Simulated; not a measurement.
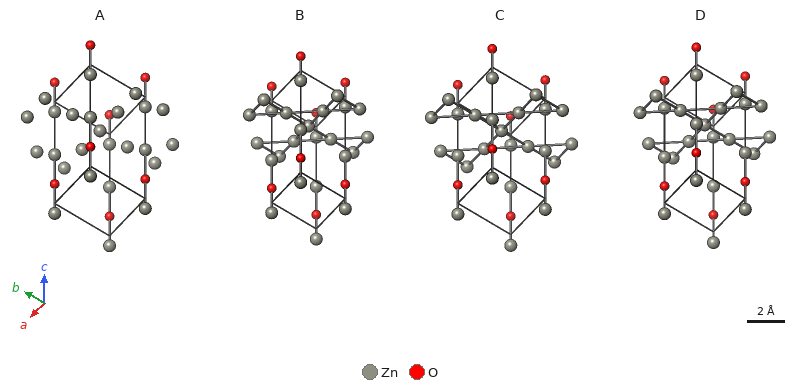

4 geometries from one relaxation of solid Zn₅O (a generated structure, set up in P6mm) (coarse preliminary run), in shuffled order. The picture is a ball-and-stick view of the cell of the calculation, seen from a free direction.

The calculation used DFT PBE, scalar-relativistic, plane waves, PAW. (plane-wave cutoff 420 eV; k-point mesh 6 × 6 × 4; occupations gaussian; smearing width 0.1 eV; no spin polarisation; cell and atoms relaxed; force threshold 0.04 eV/Å; at most 70 steps)

### Put them in the order of the run, from the start to the converged end.

B, D, C, A. They are steps 0, 2, 4, 11, at +1481 meV per atom, +329 meV per atom, +110 meV per atom relative to the last. After 9 accepted moves (11 points after the start) the energy has fallen by 1481 meV per atom. Largest force component: 13 eV/Å at the start, 0.016 eV/Å at the end. Pressure: 69.91 GPa at the start and −0.04 GPa at the end. The SCF was repeated twice at an unchanged geometry on a basis and grid sized afresh for the cell, which shifted the energy by 73.1 meV per atom at most. A Zn atom moves most relative to the cell: 0.40 Å along +c. By element the largest moves are Zn 0.40 Å, O 0.32 Å. The volume changes by +51.1 %, with a = b 4.053 → 4.990 Å (+23.1 %), c 6.217 → 6.199 Å (−0.3 %). Among the contacts that change: Zn–Zn 2.281 → 2.817 Å, Zn–Zn 2.026 → 2.495 Å, O–Zn 1.491 → 1.791 Å, O–Zn 1.721 → 1.792 Å. The space group (tolerance 0.01 Å) goes from P6mm (No. 183) to P6/mmm (No. 191). Cost: 3.5 min on 1 thread of Intel(R) Xeon(R) Processor @ 2.50GHz (Skylake/Cascade Lake), with other jobs on the host, peak memory 0.43 GiB.

Limits of the set-up: without a dispersion correction the spacing of layers or molecules that only dispersion holds together is unreliable.
